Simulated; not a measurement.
```cif
data_structure
_symmetry_space_group_name_H-M 'P 1'
_symmetry_Int_Tables_number 1
_cell_length_a 4.1042
_cell_length_b 4.1042
_cell_length_c 4.1042
_cell_angle_alpha 90.000
_cell_angle_beta 90.000
_cell_angle_gamma 90.000
_cell_volume 69.14
loop_
_atom_site_label
_atom_site_type_symbol
_atom_site_fract_x
_atom_site_fract_y
_atom_site_fract_z
_atom_site_occupancy
Zr1 Zr 0.00000 0.00000 0.00000 1
Al1 Al 0.00000 0.50000 0.50000 1
Al2 Al 0.50000 0.00000 0.50000 1
Al3 Al 0.50000 0.50000 0.00000 1
```

Space group Pm-3m; a generated structure, not necessarily the stable one; computed without spin polarisation.

These are results of DFT PBE, scalar-relativistic, plane waves, PAW, not measurements.

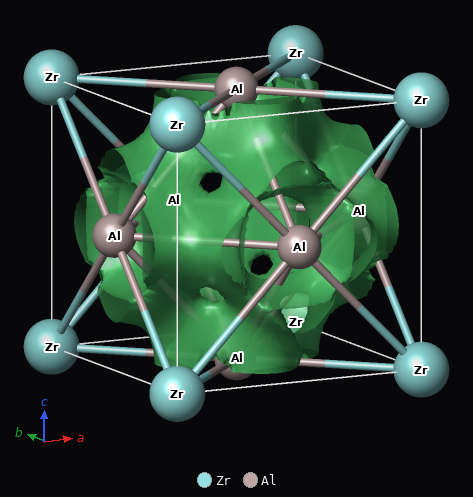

ZrAl$_{3}$. Isosurface of the electron localisation function at 0.6 (green), seen at an oblique angle. Core shells and regions of very low density are left out. Sticks mark near contacts.

In a PAW calculation such maps are meaningful between the atoms, not at the nuclei.

Q: Where are the electrons localised?

A: At this value the surface marks out one network that runs through the whole crystal, counted in one cell of 4 atoms. Any copies at cell faces, edges or corners count once. Profiles from the grid: Zr–Al (2.90 Å): the ELF peaks at about 0.60 in the valence shell of Al, 1.1 Å from its nucleus, and is about 0.30 at the midpoint (no shared electron pair shows on this line). Al–Al (2.90 Å): the ELF peaks at about 0.65 between the atoms.

Q: Does the calculation make it a metal, or give it a gap?

A: It is gapless in this calculation (a metal or semimetal).

The PBE cell relaxation behind this (4 atoms in its input) needed 14 s of wall time on one thread of Intel Xeon Platinum 8259CL (Skylake/Cascade Lake), with a peak memory of 0.44 GiB. Command: `dft run input.yaml --threads 1 --pin off --max-ram 2560MiB --backend cpu --events-out ev --progress --plain --runs-dir out`. The host was shared with other jobs. The program was a development build.
